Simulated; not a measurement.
System: MgO, space group F-43m (No. 216) (cell built by us, not taken from a database).

The given structure:
```
CELL_PARAMETERS angstrom
0.00000 2.30625 2.30625
2.30625 0.00000 2.30625
2.30625 2.30625 0.00000
ATOMIC_POSITIONS crystal
Mg 0.00000 0.00000 0.00000
O 0.25000 0.25000 0.25000
```

Computed with an electronic-structure code: harmonic phonon frequencies at the irreducible points of a q mesh with atoms at rest in the given cell, q in fractions of the reciprocal cell vectors, no long-range term at q = 0, imaginary frequencies are negative, the first points where there are many; plane waves with PAW datasets. Level: PBE, no spin polarisation.

wave cutoff 420 eV; k mesh 8×8×8; occupations fixed; pressure 0 GPa; phonon method linear response; q mesh 4×4×4.

Predict the phonon frequencies at several wave vectors (in fractions of the reciprocal vectors of the given cell).

No frequency is imaginary, so the structure is stable to these displacements at the wave vectors computed. The highest mode among the wave vectors computed lies at 632.1 cm⁻¹, at (0 0 0.25) (at the zone centre itself the field of polar modes is left out).

```
               at  frequency (cm⁻¹)
          (0 0 0)               0.0
          (0 0 0)               0.0
          (0 0 0)               0.0
          (0 0 0)             479.9
          (0 0 0)             479.9
          (0 0 0)             479.9
       (0 0 0.25)             109.1
       (0 0 0.25)             109.1
       (0 0 0.25)             276.0
       (0 0 0.25)             479.2
       (0 0 0.25)             479.2
       (0 0 0.25)             632.1
       (0 0 -0.5)             154.3
       (0 0 -0.5)             154.3
       (0 0 -0.5)             460.0
       (0 0 -0.5)             478.1
       (0 0 -0.5)             478.1
       (0 0 -0.5)             528.5
    (0 0.25 0.25)             178.4
    (0 0.25 0.25)             178.4
    (0 0.25 0.25)             256.9
    (0 0.25 0.25)             484.5
    (0 0.25 0.25)             484.5
    (0 0.25 0.25)             631.5
    (0 0.25 -0.5)             213.1
    (0 0.25 -0.5)             275.5
    (0 0.25 -0.5)             395.3
    (0 0.25 -0.5)             481.6
    (0 0.25 -0.5)             495.3
    (0 0.25 -0.5)             538.0
   (0 0.25 -0.25)             161.4
   (0 0.25 -0.25)             280.6
   (0 0.25 -0.25)             347.2
   (0 0.25 -0.25)             476.4
   (0 0.25 -0.25)             500.6
   (0 0.25 -0.25)             563.3
    (0 -0.5 -0.5)             255.8
    (0 -0.5 -0.5)             255.8
    (0 -0.5 -0.5)             457.3
    (0 -0.5 -0.5)             484.8
    (0 -0.5 -0.5)             484.8
    (0 -0.5 -0.5)             513.8
(0.25 -0.5 -0.25)             292.1
(0.25 -0.5 -0.25)             321.7
(0.25 -0.5 -0.25)             397.5
(0.25 -0.5 -0.25)             473.1
(0.25 -0.5 -0.25)             487.4
(0.25 -0.5 -0.25)             512.8
```

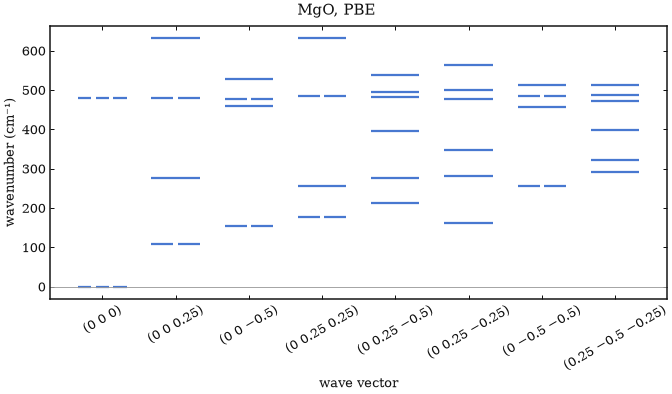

Imaginary frequencies are drawn as negative.

Cost: the PBE phonon run behind this took 1.9 min of wall time on one thread of Arm Neoverse V2, with a peak memory of 0.64 GiB. The command was `dft run input.yaml --threads 1 --pin off --max-ram 2560MiB --backend cpu --events-out ev --progress --plain --runs-dir out`. The host was shared, so the time is rough. The program was a development build.
